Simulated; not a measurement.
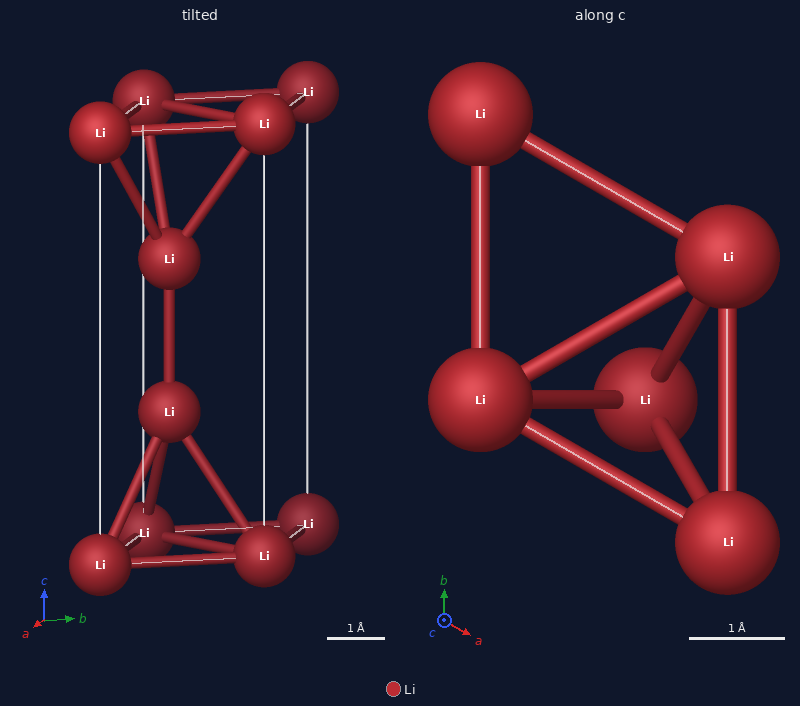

We look at a ball-and-stick model of the crystal slightly off an axis and along the c axis. Thin lines show the conventional unit cell, with boundary atoms drawn in all their periodic places.

Li, space group P-6m2 (No. 187), a = 3.006 Å, b = 3.006 Å, c = 7.793 Å, α = 90.00°, β = 90.00°, γ = 120.00°. The model was built from a structure type filled with this element by a generator (whether the element takes this form wasn't checked). Earlier steps of the study may have refined or changed the cell and positions. The program was used for an electronic-structure calculation on it.

This one geometry was computed with an electronic-structure code (DFT, plane waves, PAW) at three levels of theory: PBE, LDA and r2SCAN.

**How does the band gap change with the level of theory?**

All levels give a metal.

**Collect the results in a table.**

| level | cutoff (eV) | k-mesh of the run's cell | gap (eV) | pressure (GPa) |
| --- | --- | --- | --- | --- |
| PBE | 420 | 18×18×6 | metal | 0.0 |
| LDA | 420 | 18×18×6 | metal | -0.9 |
| r2SCAN | 500 | 18×18×6 | metal | 0.5 |

Gaps are taken on the k-mesh, the band path or extra points of each run.

Wall time of the runs with 3 atoms in the input: PBE single point, 2.6 min; LDA single point, 2.6 min; r2SCAN single point, 4.6 min. They ran on one thread of Arm Neoverse V2. This isn't a like-for-like benchmark. The hosts were shared, so the times are rough. The program was a development build.
